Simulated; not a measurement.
## Field-gradient calculation of InPH4O6 (part 2 of 3)

InPH4O6 (P2₁/c, 48 atoms in the cell); DFT, PBE, plane waves, PAW, spin-polarised; cutoff 420 eV, 5×3×3 k-mesh, Fermi–Dirac smearing of 0.02 eV, collinear spins. Some settings of this run were made unusual or wrong on purpose.

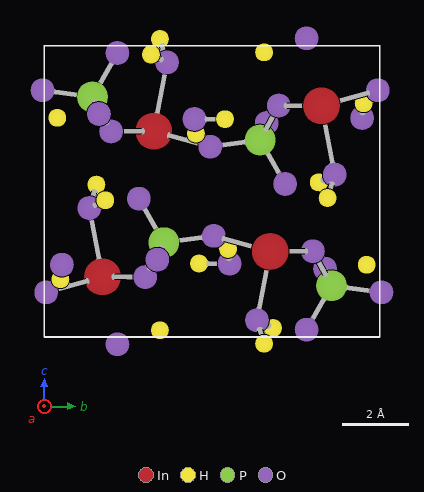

**Figure 1.** The structure as given in the input (ball-and-stick view of the cell of the calculation, along the a axis).

Output, continued:
```
  atom  46  O      0.00860694     0.00743224     0.00213230
  atom  47  O      0.00860694    -0.00743224     0.00213230
  atom  48  O     -0.00860694    -0.00743224    -0.00213230
  max |Σ_I F_I| component: 1.73e-18 eV/Å
--- Stress (GPa, compression-positive) ---
        1.847066       0.000000       0.828359
        0.000000       3.397204       0.000000
        0.828361       0.000000       1.664134
  P = ⅓ Tr σ = 2.3028 GPa (23.028 kbar)
--- PAW observables at the nuclei: V_zz in 10²¹ V/m², potentials from the cell's mean, atoms counted from 1 ---
  atom   1  In V_zz =    -2.704734   η = 0.5309   by run symmetry: allowed   C_q = -50.4889 MHz
            electrostatic potential = -7933.211588 V   contact ρ = 1132903.060059 e/Å³   contact ρ_s (e/Å³): all electrons +0.000018, valence +0.000018
  atom   2  In V_zz =    -2.704734   η = 0.5309   by run symmetry: allowed   C_q = -50.4889 MHz
            electrostatic potential = -7933.211588 V   contact ρ = 1132903.060059 e/Å³   contact ρ_s (e/Å³): all electrons +0.000018, valence +0.000018
  atom   3  In V_zz =    -2.704734   η = 0.5309   by run symmetry: allowed   C_q = -50.4889 MHz
            electrostatic potential = -7933.211588 V   contact ρ = 1132903.060059 e/Å³   contact ρ_s (e/Å³): all electrons +0.000018, valence +0.000018
  atom   4  In V_zz =    -2.704734   η = 0.5309   by run symmetry: allowed   C_q = -50.4889 MHz
            electrostatic potential = -7933.211588 V   contact ρ = 1132903.060059 e/Å³   contact ρ_s (e/Å³): all electrons +0.000018, valence +0.000018
  atom   5  H  V_zz =    +2.665973   η = 0.1762   by run symmetry: allowed   C_q = +0.1842 MHz
            electrostatic potential = -37.068819 V   contact ρ = 2.731867 e/Å³   contact ρ_s (e/Å³): all electrons +0.000000, valence +0.000000
  atom   6  H  V_zz =    +2.665973   η = 0.1762   by run symmetry: allowed   C_q = +0.1842 MHz
            electrostatic potential = -37.068819 V   contact ρ = 2.731867 e/Å³   contact ρ_s (e/Å³): all electrons +0.000000, valence +0.000000
  atom   7  H  V_zz =    +2.665973   η = 0.1762   by run symmetry: allowed   C_q = +0.1842 MHz
            electrostatic potential = -37.068819 V   contact ρ = 2.731867 e/Å³   contact ρ_s (e/Å³): all electrons +0.000000, valence +0.000000
  atom   8  H  V_zz =    +2.665973   η = 0.1762   by run symmetry: allowed   C_q = +0.1842 MHz
            electrostatic potential = -37.068819 V   contact ρ = 2.731867 e/Å³   contact ρ_s (e/Å³): all electrons +0.000000, valence +0.000000
  atom   9  H  V_zz =    +2.963449   η = 0.1348   by run symmetry: allowed   C_q = +0.2048 MHz
            electrostatic potential = -36.973576 V   contact ρ = 2.745909 e/Å³   contact ρ_s (e/Å³): all electrons +0.000000, valence +0.000000
  atom  10  H  V_zz =    +2.963449   η = 0.1348   by run symmetry: allowed   C_q = +0.2048 MHz
            electrostatic potential = -36.973576 V   contact ρ = 2.745909 e/Å³   contact ρ_s (e/Å³): all electrons +0.000000, valence +0.000000
  atom  11  H  V_zz =    +2.963449   η = 0.1348   by run symmetry: allowed   C_q = +0.2048 MHz
            electrostatic potential = -36.973576 V   contact ρ = 2.745909 e/Å³   contact ρ_s (e/Å³): all electrons +0.000000, valence +0.000000
  atom  12  H  V_zz =    +2.963449   η = 0.1348   by run symmetry: allowed   C_q = +0.2048 MHz
            electrostatic potential = -36.973576 V   contact ρ = 2.745909 e/Å³   contact ρ_s (e/Å³): all electrons +0.000000, valence +0.000000
  atom  13  H  V_zz =    +3.202630   η = 0.1074   by run symmetry: allowed   C_q = +0.2213 MHz
            electrostatic potential = -37.006508 V   contact ρ = 2.799202 e/Å³   contact ρ_s (e/Å³): all electrons +0.000000, valence +0.000000
  atom  14  H  V_zz =    +3.202630   η = 0.1074   by run symmetry: allowed   C_q = +0.2213 MHz
            electrostatic potential = -37.006508 V   contact ρ = 2.799202 e/Å³   contact ρ_s (e/Å³): all electrons +0.000000, valence +0.000000
  atom  15  H  V_zz =    +3.202630   η = 0.1074   by run symmetry: allowed   C_q = +0.2213 MHz
            electrostatic potential = -37.006508 V   contact ρ = 2.799202 e/Å³   contact ρ_s (e/Å³): all electrons +0.000000, valence +0.000000
  atom  16  H  V_zz =    +3.202630   η = 0.1074   by run symmetry: allowed   C_q = +0.2213 MHz
            electrostatic potential = -37.006508 V   contact ρ = 2.799202 e/Å³   contact ρ_s (e/Å³): all electrons +0.000000, valence +0.000000
  atom  17  H  V_zz =    +2.808995   η = 0.1651   by run symmetry: allowed   C_q = +0.1941 MHz
            electrostatic potential = -37.048084 V   contact ρ = 2.759976 e/Å³   contact ρ_s (e/Å³): all electrons +0.000000, valence +0.000000
  atom  18  H  V_zz =    +2.808995   η = 0.1651   by run symmetry: allowed   C_q = +0.1941 MHz
            electrostatic potential = -37.048084 V   contact ρ = 2.759976 e/Å³   contact ρ_s (e/Å³): all electrons +0.000000, valence +0.000000
  atom  19  H  V_zz =    +2.808995   η = 0.1651   by run symmetry: allowed   C_q = +0.1941 MHz
            electrostatic potential = -37.048084 V   contact ρ = 2.759976 e/Å³   contact ρ_s (e/Å³): all electrons +0.000000, valence +0.000000
  atom  20  H  V_zz =    +2.808995   η = 0.1651   by run symmetry: allowed   C_q = +0.1941 MHz
            electrostatic potential = -37.048084 V   contact ρ = 2.759976 e/Å³   contact ρ_s (e/Å³): all electrons +0.000000, valence +0.000000
  atom  21  P  V_zz =    -0.242981   η = 0.1223   by run symmetry: allowed
            electrostatic potential = -1487.808535 V   contact ρ = 16007.658667 e/Å³   contact ρ_s (e/Å³): all electrons +0.000008, valence +0.000008
  atom  22  P  V_zz =    -0.242981   η = 0.1223   by run symmetry: allowed
            electrostatic potential = -1487.808535 V   contact ρ = 16007.658667 e/Å³   contact ρ_s (e/Å³): all electrons +0.000008, valence +0.000008
  atom  23  P  V_zz =    -0.242981   η = 0.1223   by run symmetry: allowed
            electrostatic potential = -1487.808535 V   contact ρ = 16007.658667 e/Å³   contact ρ_s (e/Å³): all electrons +0.000008, valence +0.000008
  atom  24  P  V_zz =    -0.242981   η = 0.1223   by run symmetry: allowed
            electrostatic potential = -1487.808535 V   contact ρ = 16007.658667 e/Å³   contact ρ_s (e/Å³): all electrons +0.000008, valence +0.000008
  atom  25  O  V_zz =   +10.394836   η = 0.4262   by run symmetry: allowed   C_q = -6.4294 MHz
            electrostatic potential = -619.434619 V   contact ρ = 2155.848716 e/Å³   contact ρ_s (e/Å³): all electrons -0.000008, valence -0.000009
  atom  26  O  V_zz =   +10.394836   η = 0.4262   by run symmetry: allowed   C_q = -6.4294 MHz
            electrostatic potential = -619.434619 V   contact ρ = 2155.848716 e/Å³   contact ρ_s (e/Å³): all electrons -0.000008, valence -0.000009
  atom  27  O  V_zz =   +10.394836   η = 0.4262   by run symmetry: allowed   C_q = -6.4294 MHz
            electrostatic potential = -619.434619 V   contact ρ = 2155.848716 e/Å³   contact ρ_s (e/Å³): all electrons -0.000008, valence -0.000009
  atom  28  O  V_zz =   +10.394836   η = 0.4262   by run symmetry: allowed   C_q = -6.4294 MHz
            electrostatic potential = -619.434619 V   contact ρ = 2155.848716 e/Å³   contact ρ_s (e/Å³): all electrons -0.000008, valence -0.000009
  atom  29  O  V_zz =   +10.249517   η = 0.4587   by run symmetry: allowed   C_q = -6.3395 MHz
            electrostatic potential = -619.354528 V   contact ρ = 2156.022614 e/Å³   contact ρ_s (e/Å³): all electrons -0.000006, valence -0.000007
  atom  30  O  V_zz =   +10.249517   η = 0.4587   by run symmetry: allowed   C_q = -6.3395 MHz
            electrostatic potential = -619.354528 V   contact ρ = 2156.022614 e/Å³   contact ρ_s (e/Å³): all electrons -0.000006, valence -0.000007
  atom  31  O  V_zz =   +10.249517   η = 0.4587   by run symmetry: allowed   C_q = -6.3395 MHz
            electrostatic potential = -619.354528 V   contact ρ = 2156.022614 e/Å³   contact ρ_s (e/Å³): all electrons -0.000006, valence -0.000007
  atom  32  O  V_zz =   +10.249517   η = 0.4587   by run symmetry: allowed   C_q = -6.3395 MHz
            electrostatic potential = -619.354528 V   contact ρ = 2156.022614 e/Å³   contact ρ_s (e/Å³): all electrons -0.000006, valence -0.000007
  atom  33  O  V_zz =   +10.265140   η = 0.4305   by run symmetry: allowed   C_q = -6.3492 MHz
            electrostatic potential = -619.456227 V   contact ρ = 2156.125216 e/Å³   contact ρ_s (e/Å³): all electrons -0.000011, valence -0.000013
  atom  34  O  V_zz =   +10.265140   η = 0.4305   by run symmetry: allowed   C_q = -6.3492 MHz
            electrostatic potential = -619.456227 V   contact ρ = 2156.125216 e/Å³   contact ρ_s (e/Å³): all electrons -0.000011, valence -0.000013
  atom  35  O  V_zz =   +10.265140   η = 0.4305   by run symmetry: allowed   C_q = -6.3492 MHz
            electrostatic potential = -619.456227 V   contact ρ = 2156.125216 e/Å³   contact ρ_s (e/Å³): all electrons -0.000011, valence -0.000013
  atom  36  O  V_zz =   +10.265140   η = 0.4305   by run symmetry: allowed   C_q = -6.3492 MHz
            electrostatic potential = -619.456227 V   contact ρ = 2156.125216 e/Å³   contact ρ_s (e/Å³): all electrons -0.000011, valence -0.000013
  atom  37  O  V_zz =   +10.041200   η = 0.5421   by run symmetry: allowed   C_q = -6.2107 MHz
            electrostatic potential = -619.449696 V   contact ρ = 2156.268494 e/Å³   contact ρ_s (e/Å³): all electrons -0.000008, valence -0.000009
  atom  38  O  V_zz =   +10.041200   η = 0.5421   by run symmetry: allowed   C_q = -6.2107 MHz
            electrostatic potential = -619.449696 V   contact ρ = 2156.268494 e/Å³   contact ρ_s (e/Å³): all electrons -0.000008, valence -0.000009
  atom  39  O  V_zz =   +10.041200   η = 0.5421   by run symmetry: allowed   C_q = -6.2107 MHz
            electrostatic potential = -619.449696 V   contact ρ = 2156.268494 e/Å³   contact ρ_s (e/Å³): all electrons -0.000008, valence -0.000009
  atom  40  O  V_zz =   +10.041200   η = 0.5421   by run symmetry: allowed   C_q = -6.2107 MHz
            electrostatic potential = -619.449696 V   contact ρ = 2156.268494 e/Å³   contact ρ_s (e/Å³): all electrons -0.000008, valence -0.000009
  atom  41  O  V_zz =   -12.156152   η = 0.6115   by run symmetry: allowed   C_q = +7.5188 MHz
            electrostatic potential = -618.816022 V   contact ρ = 2154.360044 e/Å³   contact ρ_s (e/Å³): all electrons -0.000003, valence -0.000003
  atom  42  O  V_zz =   -12.156152   η = 0.6115   by run symmetry: allowed   C_q = +7.5188 MHz
            electrostatic potential = -618.816022 V   contact ρ = 2154.360044 e/Å³   contact ρ_s (e/Å³): all electrons -0.000003, valence -0.000003
  atom  43  O  V_zz =   -12.156152   η = 0.6115   by run symmetry: allowed   C_q = +7.5188 MHz
            electrostatic potential = -618.816022 V   contact ρ = 2154.360044 e/Å³   contact ρ_s (e/Å³): all electrons -0.000003, valence -0.000003
  atom  44  O  V_zz =   -12.156152   η = 0.6115   by run symmetry: allowed   C_q = +7.5188 MHz
            electrostatic potential = -618.816022 V   contact ρ = 2154.360044 e/Å³   contact ρ_s (e/Å³): all electrons -0.000003, valence -0.000003
  atom  45  O  V_zz =   -12.738521   η = 0.6230   by run symmetry: allowed   C_q = +7.8791 MHz
            electrostatic potential = -618.748061 V   contact ρ = 2154.530656 e/Å³   contact ρ_s (e/Å³): all electrons -0.000003, valence -0.000004
  atom  46  O  V_zz =   -12.738521   η = 0.6230   by run symmetry: allowed   C_q = +7.8791 MHz
            electrostatic potential = -618.748061 V   contact ρ = 2154.530656 e/Å³   contact ρ_s (e/Å³): all electrons -0.000003, valence -0.000004
  atom  47  O  V_zz =   -12.738521   η = 0.6230   by run symmetry: allowed   C_q = +7.8791 MHz
            electrostatic potential = -618.748061 V   contact ρ = 2154.530656 e/Å³   contact ρ_s (e/Å³): all electrons -0.000003, valence -0.000004
  atom  48  O  V_zz =   -12.738521   η = 0.6230   by run symmetry: allowed   C_q = +7.8791 MHz
            electrostatic potential = -618.748061 V   contact ρ = 2154.530656 e/Å³   contact ρ_s (e/Å³): all electrons -0.000003, valence -0.000004
--- Band table (eV; the first three rows and the last of 32) ---
  k-point 0 ↑: bands = ["-17.4564", "-17.2983", "-17.2971", "-17.2473", "-16.3463", "-16.3274", "-16.2434", "-16.2344", "-16.1303", "-16.0937", "-16.0480", "-16.0064", "-14.9810", "-14.9254", "-14.9054", "-14.8583", "-14.8164", "-14.8109", "-14.7634", "-14.7596", "-14.7552", "-14.7349", "-14.7185", "-14.6882", "-9.6901", "-9.6240", "-9.5342", "-9.5298", "-9.5283", "-9.5163", "-9.5133", "-9.4987", "-9.4877", "-9.4844", "-9.4787", "-9.4747", "-9.4734", "-9.4618", "-9.4555", "-9.4491",
      "-9.4443", "-9.4413", "-9.4391", "-9.4365", "-5.6048", "-5.2623", "-4.8794", "-4.6924", "-4.3513", "-4.3464", "-4.3430", "-4.2623", "-4.1806", "-4.1331", "-3.9670", "-3.9345", "-3.6184", "-3.3065", "-3.1937", "-2.9016", "-2.6461", "-2.5234", "-2.5115", "-2.2605", "-2.2094", "-2.0404", "-1.8528", "-1.7592", "-1.7059", "-1.4774", "-1.3810", "-0.8949", "-0.8891", "-0.7558", "-0.5053", "-0.3718", "-0.1743", "-0.0114", "0.0536", "0.1031",
      "0.1777", "0.4751", "0.5178", "0.5566", "0.7101", "0.7391", "0.7498", "0.7953", "0.8340", "0.9010", "0.9719", "1.0089", "1.0588", "1.0627", "1.2458", "1.2530", "1.2730", "1.3388", "1.4151", "1.5185", "1.5566", "1.6621", "1.7701", "1.8234", "1.9150", "2.0405", "2.0733", "2.0974", "2.2220", "2.2432", "2.3445", "2.3776", "2.4779", "2.4790", "2.4823", "2.5826", "6.6590", "7.9353", "7.9781", "8.2213",
      "9.9051", "10.5117", "10.6992", "10.7687", "11.0593", "11.3714", "11.4043", "11.4461", "11.4727", "11.5945", "11.8563", "11.8884", "11.9133", "12.1313", "12.2148", "12.5067", "12.5421", "12.6014", "12.7618", "12.7745", "13.1595", "13.2276", "13.2808", "13.4113", "13.5634", "13.6124", "13.6511", "13.8030", "13.9247", "14.1276", "14.2476", "14.3366", "14.3479", "14.4539", "14.5451", "14.6273", "14.7394", "14.8147", "14.9739", "15.0162",
      "15.0949", "15.1473", "15.3145", "15.5021", "15.5963", "15.6856", "15.8793", "15.8794", "16.0348", "16.1056", "16.1283", "16.3047"]
  k-point 1 ↑: bands = ["-17.4189", "-17.3413", "-17.2777", "-17.2507", "-16.3480", "-16.3387", "-16.2492", "-16.2488", "-16.1022", "-16.0861", "-16.0649", "-16.0422", "-14.9573", "-14.9226", "-14.9061", "-14.8756", "-14.8059", "-14.8039", "-14.7600", "-14.7518", "-14.7366", "-14.7301", "-14.7144", "-14.6954", "-9.6697", "-9.6076", "-9.5970", "-9.5550", "-9.5292", "-9.5267", "-9.5036", "-9.4987", "-9.4938", "-9.4860", "-9.4778", "-9.4750", "-9.4631", "-9.4610", "-9.4525", "-9.4490",
      "-9.4465", "-9.4460", "-9.4388", "-9.4374", "-5.4748", "-5.1432", "-5.1262", "-4.8390", "-4.3548", "-4.3511", "-4.3259", "-4.3065", "-4.1055", "-4.0676", "-3.9868", "-3.9431", "-3.4948", "-3.3440", "-3.1360", "-3.0014", "-2.5613", "-2.5294", "-2.3131", "-2.2507", "-2.1776", "-1.9100", "-1.9095", "-1.7364", "-1.5641", "-1.4179", "-1.4149", "-1.0746", "-1.0360", "-0.9107", "-0.5616", "-0.4846", "-0.1718", "-0.1651", "0.1488", "0.2236",
      "0.3141", "0.3885", "0.4202", "0.5417", "0.6759", "0.7149", "0.7253", "0.7896", "0.8315", "0.9105", "0.9704", "1.0261", "1.0492", "1.0688", "1.1975", "1.2600", "1.2640", "1.3559", "1.4922", "1.5222", "1.6139", "1.6146", "1.7354", "1.8181", "1.9629", "2.0031", "2.0871", "2.1755", "2.1948", "2.2582", "2.3567", "2.3591", "2.4614", "2.4722", "2.5459", "2.5722", "7.0219", "7.6652", "8.1179", "8.2495",
      "9.9756", "10.2308", "10.3806", "10.5159", "11.0438", "11.1062", "11.4224", "11.4938", "11.5980", "11.6779", "11.7385", "11.8710", "12.0850", "12.3570", "12.4394", "12.5156", "12.6016", "12.7900", "12.8700", "12.9479", "12.9659", "13.0888", "13.3728", "13.4474", "13.6144", "13.6289", "13.7601", "13.8649", "13.9819", "14.0906", "14.2886", "14.3211", "14.3515", "14.3889", "14.4785", "14.5772", "14.6153", "14.6986", "14.8391", "14.9858",
      "15.2052", "15.2814", "15.3364", "15.3992", "15.6841", "15.7318", "15.8117", "15.8480", "15.9286", "16.0054", "16.1011", "16.3379"]
```

Cost: of two timed runs behind this (inputs of 48 atoms), the shorter needed 22 s of wall time and the longer 61 s, on 4 threads of Intel Xeon 6975P-C (Granite Rapids). Launch command: `dft run input.yaml --threads 4 --pin off --max-ram 8192MiB --backend cpu --events-out ev --progress --plain --runs-dir out`. The hosts were shared, so the times are rough. The program was a development build.
